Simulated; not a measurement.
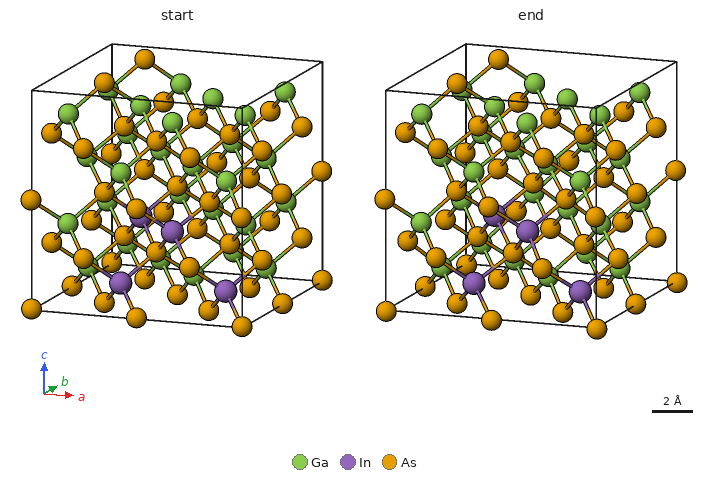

The structure of crystalline Ga₂₈In₄As₃₂ (a generated structure, set up in P1) before (left) and after (right) a relaxation, at one scale.

A ball-and-stick model of the cell of the calculation (origin shifted), seen slightly off an axis.

Level of theory: DFT, PBEsol, PAW, plane waves. Settings: plane-wave cutoff 420 eV; k-point mesh 1 × 1 × 1; mesh shifted by (0.25, 0.25, 0.25); no spin polarisation; cell relaxed at fixed shape; force threshold 0.03 eV/Å; at most 80 steps.

Question: What changed between the two?

Answer: Over 4 geometry steps the energy falls by 1.813 eV per cell of the calculation. Largest force component: 1.8 eV/Å at the start, 0.01 eV/Å at the end. The pressure goes from 0.59 to 0.00 GPa. The atom that moves furthest relative to the cell is an As atom (0.19 Å along [1 2 2]). Largest moves by element: As 0.19 Å, Ga 0.10 Å, In 0.09 Å. The volume changes by +0.1 %, with a = b = c 11.423 → 11.425 Å (0.0 %). Among the contacts that change: As–In 2.387 → 2.597 Å, As–In 2.438 → 2.592 Å, As–In 2.469 → 2.596 Å, As–In 2.457 → 2.576 Å. Among the angles between lasting bonds that change: In–As–In 110.0° → 103.9°, Ga–As–Ga 107.1° → 112.8°, Ga–As–Ga 109.1° → 114.8°. The space group stays P1 (No. 1).

The run behind this (64 atoms in its input) took 5.7 s on one NVIDIA GB200 GPU, with 8 threads of Arm Neoverse V2. The command was `dft run in.yaml --threads 8 --pin off --max-ram 118750MiB --runs-dir r --events-out ev --progress --plain --backend cuda --devices 0, --max-vram 170GiB`. The host was shared, and the program was a development build.
